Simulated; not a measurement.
System: CuS, space group F-43m (No. 216) (cell built by us, not taken from a database).

The given structure:
```yaml
crystal:
  lattice:
    - [0.00000, 2.56211, 2.56211]
    - [2.56211, 0.00000, 2.56211]
    - [2.56211, 2.56211, 0.00000]
  atoms:
    - { symbol: Cu, position: [0.00000, 0.00000, 0.00000] }
    - { symbol: S, position: [0.25000, 0.25000, 0.25000] }
```

One of the inputs:
```
crystal:
  lattice:
    - [0.0, 2.5621090174, 2.5621090174]
    - [2.5621090174, 0.0, 2.5621090174]
    - [2.5621090174, 2.5621090174, 0.0]
  atoms:
    - { symbol: Cu, position: [0.0, 0.0, 0.0], spin: 0.05 }
    - { symbol: S, position: [0.25, 0.25, 0.25] }
basis:
  ecutwfc: 420
  ecutrho_ratio: 4
kpoints:
  mp_grid: { grid: [10, 10, 10] }
  band_path:
    path:
      - [[0.0, 0.0, 0.0], [-0.5, -0.5, 0.0], [-0.375, -0.375, 0.25]]
      - [[-0.375, 0.0, 0.375], [0.0, 0.0, 0.0], [0.0, 0.0, 0.5], [-0.5, -0.25, 0.25], [-0.5, -0.5, 0.0]]
    npoints: 14
hamiltonian:
  xc: pbesol
scf:
  occupations: { method: gaussian, width: 0.05 }
  lower_state_search: "off"
  n_extra_bands: 11
output:
  forces: true
  stress: true
  eigenvalues: true
  populations: true
  dos: { projected: true, de: 0.02, nscf_kmesh: { grid: [15, 15, 15] } }
  bader: false
magnetization:
  spin_polarized: true
checkpoint:
  read: start.run
  write: ck
  compress: false
  write_wavefunctions: false
  write_every: 100000
```

Launched with:
```bash
dft run input.yaml --threads 4 --pin off --max-ram 4096MiB --backend cpu --events-out ev --progress --plain --runs-dir out
```

Computed with an electronic-structure code: plane-wave density functional theory, PAW datasets, Gaussian smearing 0.05 eV: equation of state, the given cell scaled in volume with shape and atoms relaxed at each volume (as far as symmetry leaves them free); third-order Birch-Murnaghan fit. Level: PBEsol, collinear spin. The state reached is without moments.

- PAW set: soft_2
- wave cutoff: 420 eV
- k mesh: 10×10×10

V(given) is 16.82 Å³/atom.

Describe the result: the energy above the given cell and pressure against V/V(given). The V/V(given) takes the values 0.96, 0.98, 1.00, 1.02, 1.04.

A third-order Birch–Murnaghan fit gives V0 = 16.82 Å³/atom, B0 = 98.8 GPa and B′ = 4.6. The energy above the given cell is 8.94 meV/atom at V/V(given) 0.96 and 7.73 meV/atom at 1.04; the lowest computed point is at V/V(given) 1.00 (0.00 meV/atom), and no other minimum shows. The pressure falls from 4.430 GPa at V/V(given) 0.96 to −3.531 GPa at 1.04, and changes sign near 1.00. The solid is metallic at every point.

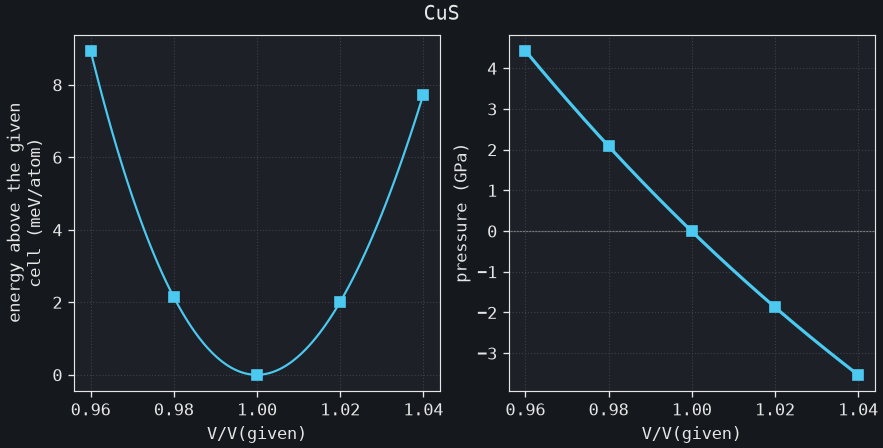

Limits of the calculation: in some of the runs the starting moments died away.

Time and hardware: 5 of the runs behind this (inputs of 2 atoms) needed 2.6 to 7.8 s of wall time each (median 3 s), on 4 threads (processor not recorded). The program was a development build.
